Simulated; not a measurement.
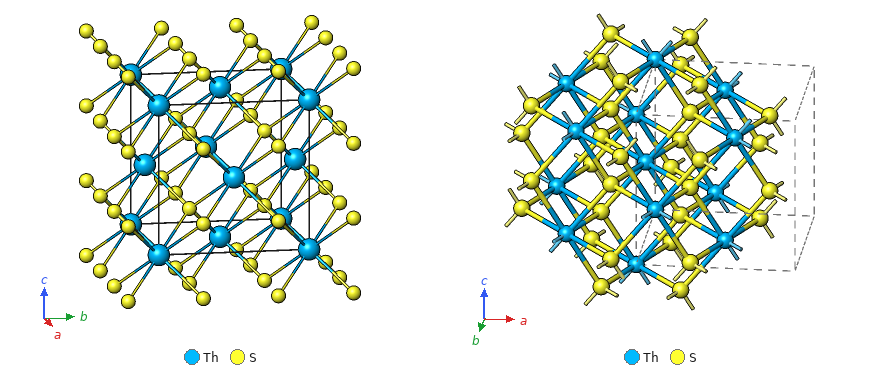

Left: the structure. Right: its underlying net. Nodes are coloured by element. Edges to nodes outside the piece are drawn as stubs.

The compound is ThS2 (space group Fm-3m, No. 225), taken as the end point of a relaxation with DFT PBE, scalar-relativistic, plane waves, PAW; the starting structure was generated, so it need not be a known form of this composition.

Bonds are taken as S–Th below 3.3 Å. Atoms with one bond or none are removed and atoms with two bonds are replaced by edges, until no such atom is left.

The result is a binodal (4,8)-connected, three-periodic net: S is a 4-connected node; Th is an 8-connected node, in the ratio 2:1. It is the flu net, known from fluorite. It is a single net, without interpenetration.

| node | links | point symbol | coordination sequence |
| --- | --- | --- | --- |
| S | 4 | 4⁶ | 4 22 24 82 64 182 |
| Th | 8 | 4¹²·6¹²·8⁴ | 8 12 48 42 128 92 |

Run time: a run of the PBE elastic-constant calculation behind this (3 atoms in its input) took 9 s (wall time) on 2 threads of Intel Xeon 6975P-C (Granite Rapids), with a peak memory of 0.46 GiB. The host was shared with other jobs. The program was a development build.
